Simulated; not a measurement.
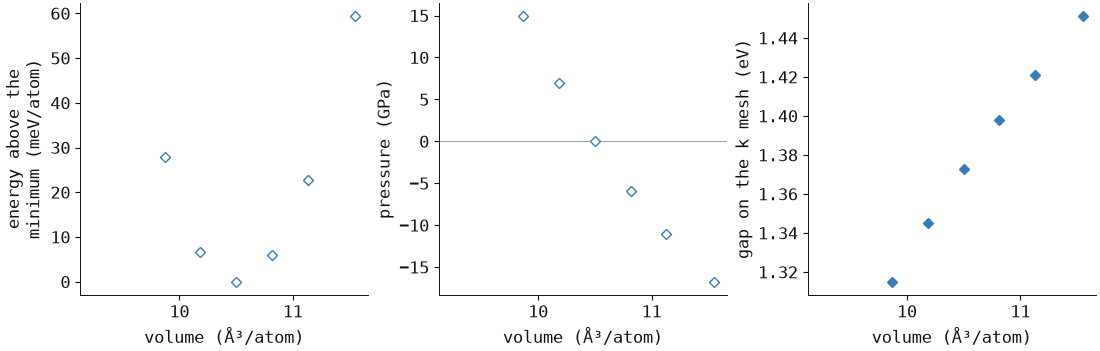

Plotted: energy above the minimum, pressure and gap on the k mesh against volume for SiC, space group F-43m (No. 216) (cell built by us, not taken from a database).

Cell as given: a = 3.097 Å, b = 3.097 Å, c = 3.097 Å, α = 60.00°, β = 60.00°, γ = 60.00°; 2 atoms.

Calculation: third-order Birch-Murnaghan fit to density functional energies at scaled volumes of the given relaxed cell, shape and atoms relaxed at each volume (as far as symmetry leaves them free); energies count from the fitted minimum; plane waves with PAW datasets, Γ-centred k mesh. Level: PBE, no spin polarisation.

| setting | value |
| --- | --- |
| wave cutoff | 420 eV |
| k mesh | 10×10×10 |
| occupations | Gaussian |
| smearing width | 0.02 eV |

The points at volume 9.240 Å³/atom and 9.555 Å³/atom are left out of the plot. What values does the calculation give there?

```
volume (Å³/atom)  energy above the minimum (meV/atom)  pressure (GPa)  gap on the k mesh (eV)
           9.240                                123.8           34.87                   1.246
           9.555                                 66.0           24.14                   1.281
```

Wall-clock times with 2 atoms in the input, where recorded: PBE single point (7 runs), 1.7 to 2.6 s each; PBE cell relaxation, 4.8 s. They ran on one thread of Arm Neoverse N1. This isn't a like-for-like benchmark. The hosts were shared, so the times are rough. The program was a development build.
